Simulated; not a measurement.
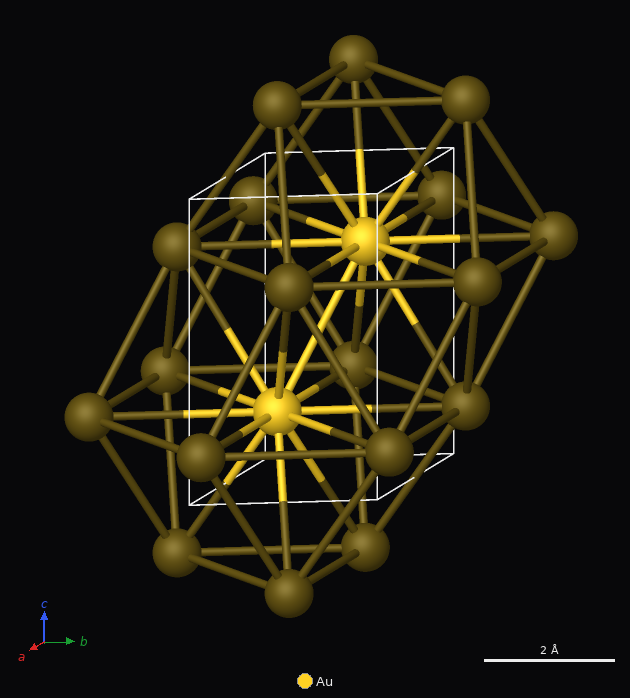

An orthographic ball-and-stick view of the structure, slightly off an axis. Atoms at the boundary of the unit cell (the box) are drawn once for each face, edge or corner they touch. Atoms just outside the outline that bond to atoms inside are added, in fainter colours.

Au, a = 2.920 Å, b = 2.917 Å, c = 4.887 Å, α = 90.00°, β = 90.00°, γ = 120.04°. Within 0.01 Å the space group is P6_3/mmc (No. 194), primitive hexagonal: hexagonal close-packed (Mg type). The model was built from a structure type filled with this element by a generator (whether the element takes this form wasn't checked). Earlier steps of the study may have refined or changed the cell and positions. The program was used for an electronic-structure calculation on it.

This one geometry was computed with an electronic-structure code (DFT, plane waves, PAW) at three levels of theory: r2SCAN, PBE and LDA.

Which level gives the highest pressure at this volume, and what does that say about its equilibrium volume?

Highest: PBE (0.0 GPa), which points to the largest equilibrium volume. Lowest, with the smallest volume: LDA (-12.4 GPa). Levels within 0.5 GPa of each other can't be told apart.

How does the band gap change with the level of theory?

All levels give a metal.

Collect the results in a table.

| level | cutoff (eV) | k-mesh of the run's cell | gap (eV) | pressure (GPa) |
| --- | --- | --- | --- | --- |
| r2SCAN | 500 | 22×22×12 | metal | -3.4 |
| PBE | 420 | 22×22×12 | metal | 0.0 |
| LDA | 420 | 22×22×12 | metal | -12.4 |

Gaps are taken on the k-mesh, the band path or extra points of each run.

Wall time of the runs with 2 atoms in the input: PBE single point, 74 s; LDA single point, 75 s; r2SCAN single point, 2.3 min. They ran on one thread of Arm Neoverse V2. Launch command: `dft run input.yaml --threads 1 --pin off --max-ram 2560MiB --backend cpu --events-out ev --progress --plain --runs-dir out`. The times give a sense of scale, and aren't a controlled comparison. The hosts were shared, and the program was a development build.
